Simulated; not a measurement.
Si8H (slab)

Input file:

```
crystal:
  lattice:
    - [7.6805938572, 0.0, 0.0]
    - [0.0, 7.6805938572, 0.0]
    - [0.0, 0.0, 38.50965]
  atoms:
    - { symbol: Si, position: [0.0, 0.0989700118, 0.7792761035] }
    - { symbol: Si, position: [0.0, 0.4010299882, 0.7605794911] }
    - { symbol: Si, position: [0.5, 0.0989700118, 0.7605794911] }
    - { symbol: Si, position: [0.5, 0.4010299882, 0.7792761035] }
    - { symbol: Si, position: [0.25, 0.0, 0.7398639042] }
    - { symbol: Si, position: [0.25, 0.5, 0.7398639042] }
    - { symbol: Si, position: [0.75, 0.0, 0.7398639042] }
    - { symbol: Si, position: [0.75, 0.5, 0.7398639042] }
    - { symbol: Si, position: [0.25, 0.25, 0.7046065077] }
    - { symbol: Si, position: [0.25, 0.75, 0.7046065077] }
    - { symbol: Si, position: [0.75, 0.25, 0.7046065077] }
    - { symbol: Si, position: [0.75, 0.75, 0.7046065077] }
    - { symbol: Si, position: [0.0, 0.25, 0.6693491112] }
    - { symbol: Si, position: [0.0, 0.75, 0.6693491112] }
    - { symbol: Si, position: [0.5, 0.25, 0.6693491112] }
    - { symbol: Si, position: [0.5, 0.75, 0.6693491112] }
    - { symbol: Si, position: [0.0, 0.0, 0.6340917147] }
    - { symbol: Si, position: [0.0, 0.5, 0.6340917147] }
    - { symbol: Si, position: [0.5, 0.0, 0.6340917147] }
    - { symbol: Si, position: [0.5, 0.5, 0.6340917147] }
    - { symbol: Si, position: [0.25, 0.0, 0.5988343182] }
    - { symbol: Si, position: [0.25, 0.5, 0.5988343182] }
    - { symbol: Si, position: [0.75, 0.0, 0.5988343182] }
    - { symbol: Si, position: [0.75, 0.5, 0.5988343182] }
    - { symbol: Si, position: [0.25, 0.25, 0.5635769216] }
    - { symbol: Si, position: [0.25, 0.75, 0.5635769216] }
    - { symbol: Si, position: [0.75, 0.25, 0.5635769216] }
    - { symbol: Si, position: [0.75, 0.75, 0.5635769216] }
    - { symbol: Si, position: [0.0, 0.25, 0.5283195251] }
    - { symbol: Si, position: [0.0, 0.75, 0.5283195251] }
    - { symbol: Si, position: [0.5, 0.25, 0.5283195251] }
    - { symbol: Si, position: [0.5, 0.75, 0.5283195251] }
    - { symbol: Si, position: [0.0, 0.0, 0.4930621286] }
    - { symbol: Si, position: [0.0, 0.5, 0.4930621286] }
    - { symbol: Si, position: [0.5, 0.0, 0.4930621286] }
    - { symbol: Si, position: [0.5, 0.5, 0.4930621286] }
    - { symbol: Si, position: [0.25, 0.0, 0.4578047321] }
    - { symbol: Si, position: [0.25, 0.5, 0.4578047321] }
    - { symbol: Si, position: [0.75, 0.0, 0.4578047321] }
    - { symbol: Si, position: [0.75, 0.5, 0.4578047321] }
    - { symbol: Si, position: [0.25, 0.25, 0.4225473355] }
    - { symbol: Si, position: [0.25, 0.75, 0.4225473355] }
    - { symbol: Si, position: [0.75, 0.25, 0.4225473355] }
    - { symbol: Si, position: [0.75, 0.75, 0.4225473355] }
    - { symbol: Si, position: [0.0, 0.25, 0.387289939] }
    - { symbol: Si, position: [0.0, 0.75, 0.387289939] }
    - { symbol: Si, position: [0.5, 0.25, 0.387289939] }
    - { symbol: Si, position: [0.5, 0.75, 0.387289939] }
    - { symbol: Si, position: [0.0, 0.0, 0.3520325425] }
    - { symbol: Si, position: [0.0, 0.5, 0.3520325425] }
    - { symbol: Si, position: [0.5, 0.0, 0.3520325425] }
    - { symbol: Si, position: [0.5, 0.5, 0.3520325425] }
    - { symbol: Si, position: [0.25, 0.0, 0.316775146] }
    - { symbol: Si, position: [0.25, 0.5, 0.316775146] }
    - { symbol: Si, position: [0.75, 0.0, 0.316775146] }
    - { symbol: Si, position: [0.75, 0.5, 0.316775146] }
    - { symbol: Si, position: [0.25, 0.25, 0.2815177494] }
    - { symbol: Si, position: [0.25, 0.75, 0.2815177494] }
    - { symbol: Si, position: [0.75, 0.25, 0.2815177494] }
    - { symbol: Si, position: [0.75, 0.75, 0.2815177494] }
    - { symbol: Si, position: [0.0, 0.25, 0.2462603529] }
    - { symbol: Si, position: [0.0, 0.75, 0.2462603529] }
    - { symbol: Si, position: [0.5, 0.25, 0.2462603529] }
    - { symbol: Si, position: [0.5, 0.75, 0.2462603529] }
    - { symbol: H, position: [0.0, 0.3956905574, 0.2207238965] }
    - { symbol: H, position: [0.0, 0.1043094426, 0.2207238965] }
    - { symbol: H, position: [0.0, 0.8956905574, 0.2207238965] }
    - { symbol: H, position: [0.0, 0.6043094426, 0.2207238965] }
    - { symbol: H, position: [0.5, 0.3956905574, 0.2207238965] }
    - { symbol: H, position: [0.5, 0.1043094426, 0.2207238965] }
    - { symbol: H, position: [0.5, 0.8956905574, 0.2207238965] }
    - { symbol: H, position: [0.5, 0.6043094426, 0.2207238965] }
scf:
  occupations: { method: gaussian, width: 0.03 }
output:
  forces: true
  stress: false
  efg: {}
  write_density: true
  write_potential: true
  elf: true
  volumetric_format: npy
hamiltonian:
  xc: pbesol
efield:
  axis: 3
  dipole_correction: true
kpoints:
  mp_grid: { grid: [6, 6, 1] }
relax:
  f_tol: 0.01
  constraints: [{ sites: [56, 57, 58, 59, 60, 61, 62, 63] }]
```

Launched as:

```sh
dft run input.yaml --threads 8 --pin off --max-ram 20480MiB --backend cpu --events-out ev --progress --plain --runs-dir out
```

The fields are those of the relaxed geometry.

The calculation used DFT PBEsol, scalar-relativistic, plane waves, PAW.

The density is the valence pseudo-density of a PAW calculation; it isn't the true density close to the nuclei.

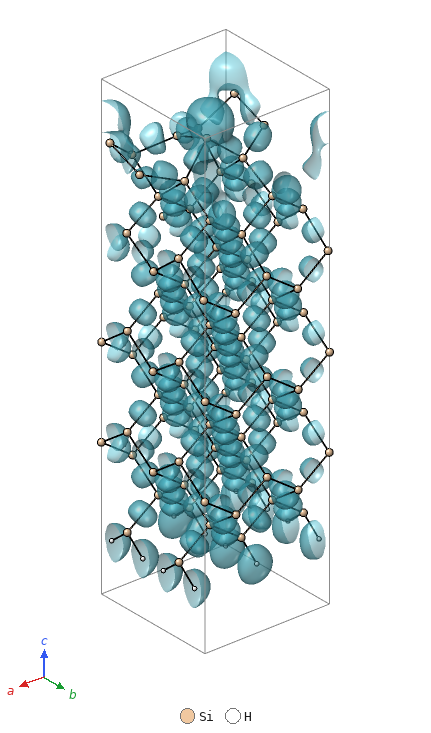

Figure 1. Isosurface of the ELF at 0.8 (cyan), seen at an oblique angle. Core shells and regions of very low density are left out. Sticks mark near contacts.

> What do the ELF domains correspond to?

At this value the surface marks out 116 regions between bonded Si–Si atoms (shared pairs), eight regions around hydrogen nuclei and two regions on Si in which the atom's valence shell and bonds are merged, counted in one cell of 72 atoms. Counts are for one cell; the picture repeats the cell along the surface. Profiles from the grid: Si–H (1.48 Å): the ELF climbs to about 1 towards the hydrogen, as it does in any bond to H: an ordinary covalent bond to hydrogen. Si–Si (2.33 Å): the ELF peaks at about 0.95 between the atoms, as expected for a shared electron pair.

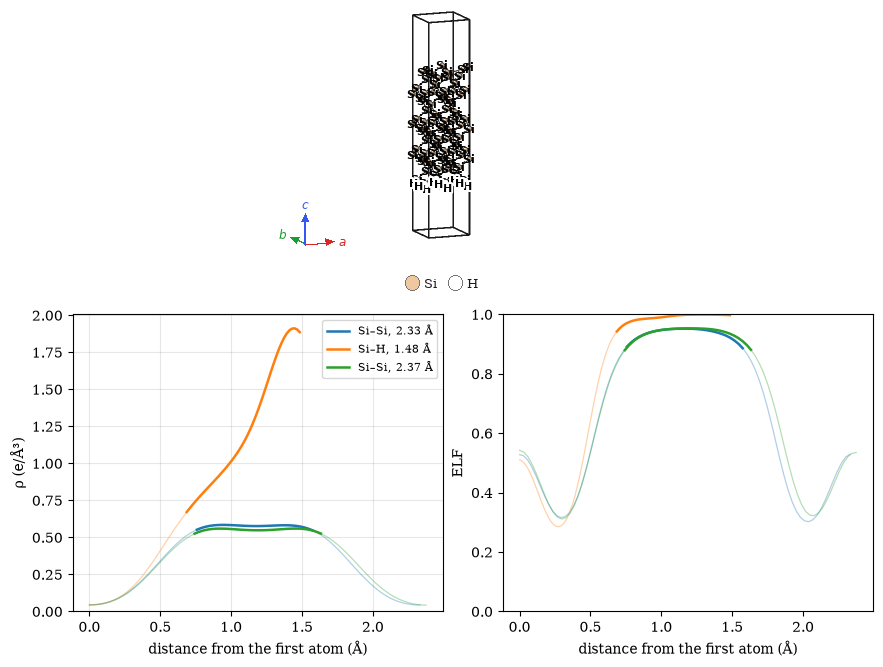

Figure 2. Valence electron density and electron localisation function along straight lines between neighbouring atoms. Thin, pale parts lie inside the atomic spheres. The structure is drawn too.

> What can be read from the curves?

Si–Si (2.33 Å): the density is about 0.58 e/Å³ at the midpoint; the ELF peaks at about 0.95 between the atoms: a shared electron pair.
Si–H (1.48 Å): the density is about 0.74 e/Å³ at the midpoint; the ELF climbs to about 1 towards the hydrogen; a covalent bond by its length.
Si–Si (2.37 Å): the density is about 0.55 e/Å³ at the midpoint; the ELF peaks at about 0.95 between the atoms: localised, covalent bonding.

Cost: the PBEsol relaxation behind this (72 atoms in its input) took 5.2 min of wall time on 8 threads of Intel Xeon 6975P-C (Granite Rapids), with a peak memory of 18 GiB. The host was shared, so the time is rough. The program was a development build.
